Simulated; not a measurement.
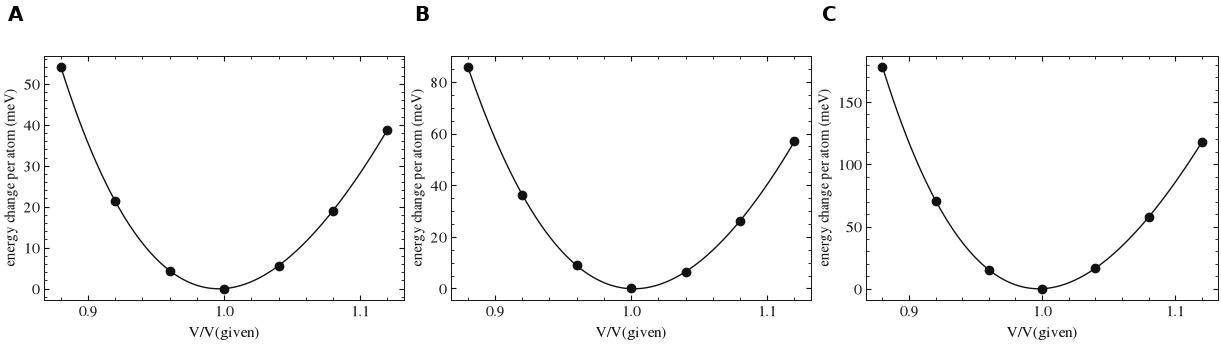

Each panel shows the energy change per atom against V/V(given) for one of these solids: Pb, Fd-3m (No. 227), 46.1 Å³/atom; Rh, Im-3m (No. 229), 14.8 Å³/atom; Zr, Pm-3m (No. 221), 25.5 Å³/atom.

Calculation: plane-wave DFT, scalar-relativistic PAW made under PBE with cores redone for the functional, no dispersion; the given relaxed cell is scaled uniformly, energy at zero smearing counts from the unscaled cell, pressure at the given Fermi-Dirac smearing is positive in compression. Level: RPBE, no spin polarisation.

### Which panel belongs to which solid?

A is Pb (energy change per atom from 0.00 meV to 54.19 meV, V0 45.89 Å³/atom, B0 22 GPa); B is Zr (energy change per atom from 0.00 meV to 85.89 meV, V0 25.51 Å³/atom, B0 60.7 GPa); C is Rh (energy change per atom from 0 meV to 178 meV, V0 14.75 Å³/atom, B0 215 GPa).

Timing: 21 timed runs behind this (RPBE equation of state) needed 0.72 to 2.2 s of wall time each (median 0.99 s), on 2 threads of Arm Neoverse V2 (where recorded). Some hosts were shared, so the times are rough. The program was a development build.
